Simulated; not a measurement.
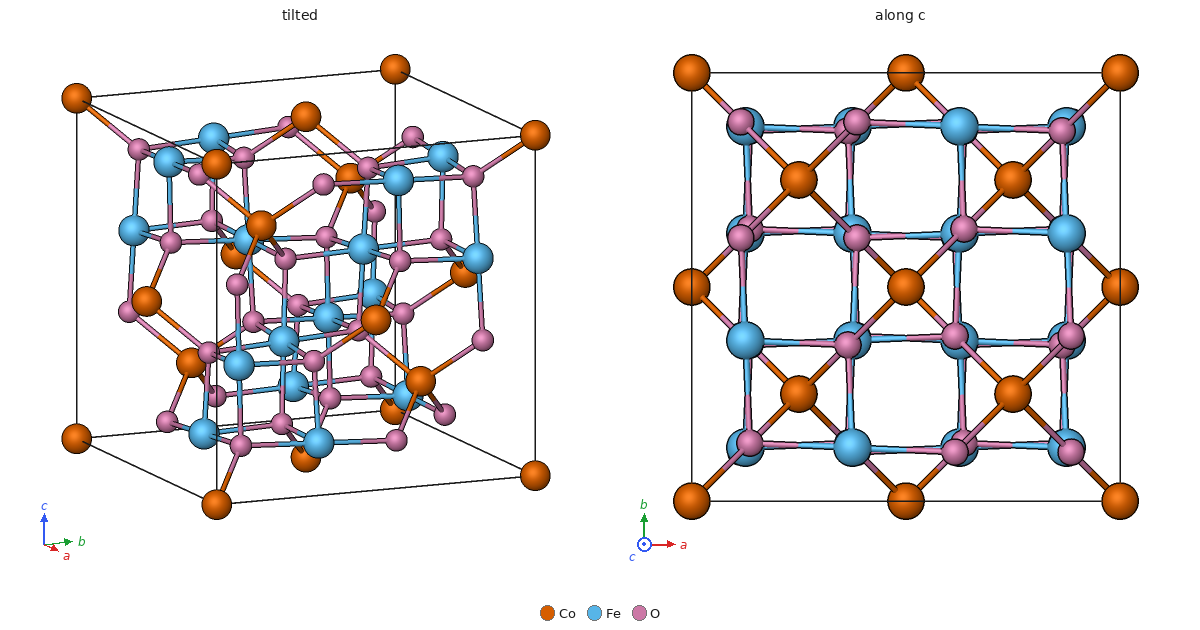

Ball-and-stick representation of a periodic structure, projected slightly off an axis and along the c axis. Thin lines show the conventional unit cell, with boundary atoms drawn in all their periodic places. Cell: a = 8.21 Å, b = 8.21 Å, c = 8.21 Å, α = 90.00°, β = 90.00°, γ = 90.00°.

Provenance: a generated cell, made by putting these elements into a known structure type (the compound may or may not exist in this form); not relaxed. The program was used for an electronic-structure calculation on it.

Q: In words:

A: The structure is one of Fe$_{2}$CoO$_{4}$. It belongs to space group Fd-3m (No. 227) and has a face-centred cubic lattice. Prototype: spinel. The cell holds 56 atoms (16 Fe, 8 Co, 32 O), Z = 8. Around each Co lie four O in a tetrahedral arrangement at about 1.9 Å. Fe sits among six O in a distorted octahedral arrangement at about 2.0 Å. O bonds to three Fe and one Co (about 2.0 Å to Fe, 1.9 Å to Co). Not all metal-metal contacts are counted. The bonds build a three-dimensional framework.

Method used: unnamed code, DFT, PAW plane waves, PBE+U. It ran with E_cut = 420 eV, k-points about 0.27 Å⁻¹ apart, cold smearing of 0.12 eV, U_eff = 1.20 eV on Co d, U_eff = 6.89 eV on Fe d, collinear spins.

Q: Which atoms carry magnetic moments in this run, and how do they order?

A: The state reached is ferrimagnetic. Sizes: Fe 3.9 μB and Co 2.2 μB; net moment 14.0 μB in the run's cell of 14 atoms.

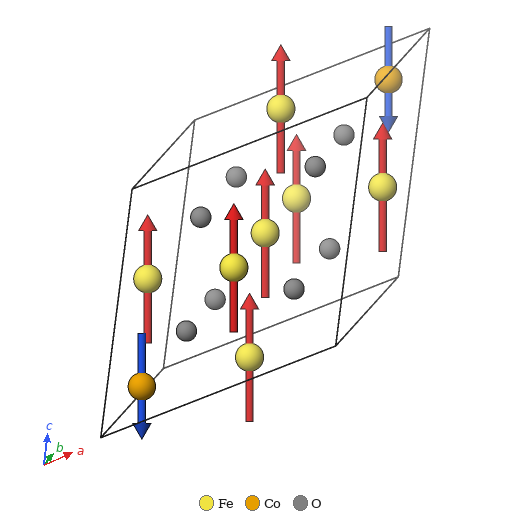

Site moments above 0.25 μB as arrows, small induced ones on non-metal atoms left out (red along the largest or up, blue against, purple across). The run's cell of 14 atoms is drawn, so axes and origin can differ from the first picture.

Q: Classify it as metallic or gapped, with the value.

A: A semiconductor at this level, with a gap of 0.97 eV on the k-mesh.

Q: Predict the Bader charges.

A: Fe +1.88 e; Co +1.26 e; O -1.26 e.

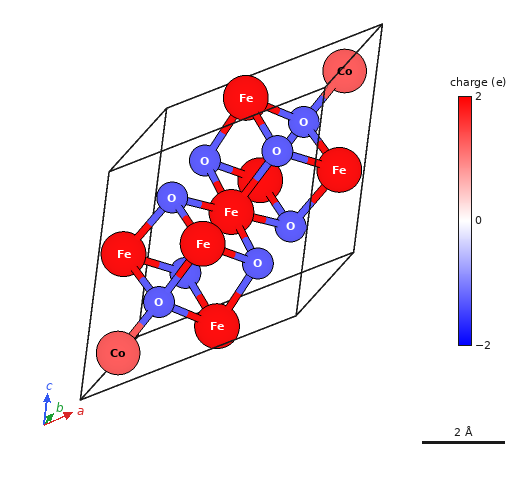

The atoms coloured by those charges. The run's cell of 14 atoms is drawn, so axes and origin can differ from the first picture.

Q: Is this an equilibrium geometry for the method given?

A: No. The largest force is 1.26 eV/Å, on O. The pressure is 27.8 GPa, so the cell would expand.

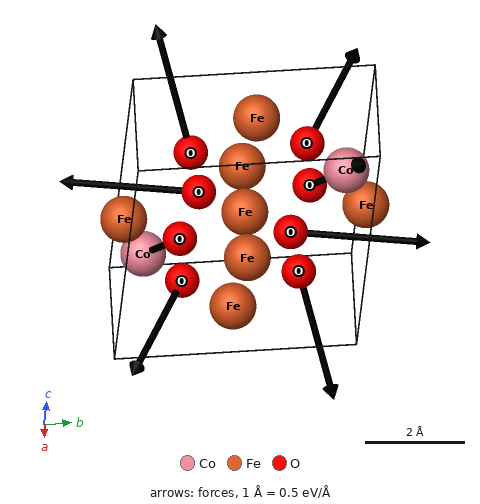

The forces as arrows. The run's cell of 14 atoms is drawn, so axes and origin can differ from the first picture.

Timing: the run behind this (14 atoms in its input) took 74 s on 2 threads (processor not recorded). The program was a development build.
